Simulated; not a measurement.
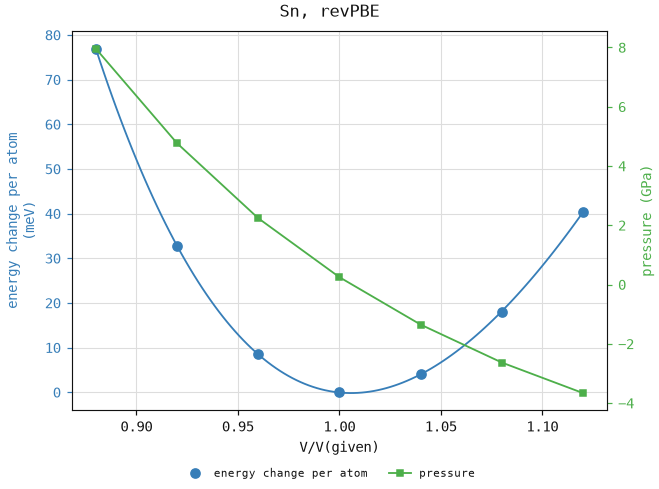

The picture above shows the energy change per atom and pressure against V/V(given) for Sn, space group Im-3m (No. 229).

Starting cell:
```
CELL_PARAMETERS angstrom
-1.91704 1.91704 1.91704
1.91704 -1.91704 1.91704
1.91704 1.91704 -1.91704
ATOMIC_POSITIONS crystal
Sn 0.00000 0.00000 0.00000
```

Computed with an electronic-structure code: plane-wave DFT, scalar-relativistic PAW made under PBE with cores redone for the functional, no dispersion; the given relaxed cell is scaled uniformly, energy at zero smearing counts from the unscaled cell, pressure at the given Fermi-Dirac smearing is positive in compression. Level: revPBE, no spin polarisation.

- wave cutoff: 420 eV
- smearing width: 0.1 eV
- k mesh: 13×13×13

V(given) is 28.18 Å³/atom.

Question: What equilibrium volume and bulk modulus follow from the curve?

Answer: A third-order Birch–Murnaghan fit gives V0 = 28.34 Å³/atom, B0 = 43.4 GPa and B′ = 4.6.

Question: Read off the course of the pressure.

Answer: It falls from 7.96 GPa at V/V(given) 0.88 to −3.66 GPa at 1.12, and changes sign near 1.01.

Cost: 7 timed runs behind this (revPBE equation of state) took 1 to 1.6 s of wall time each (median 1.1 s), on 2 threads (processor not recorded). The program was a development build.
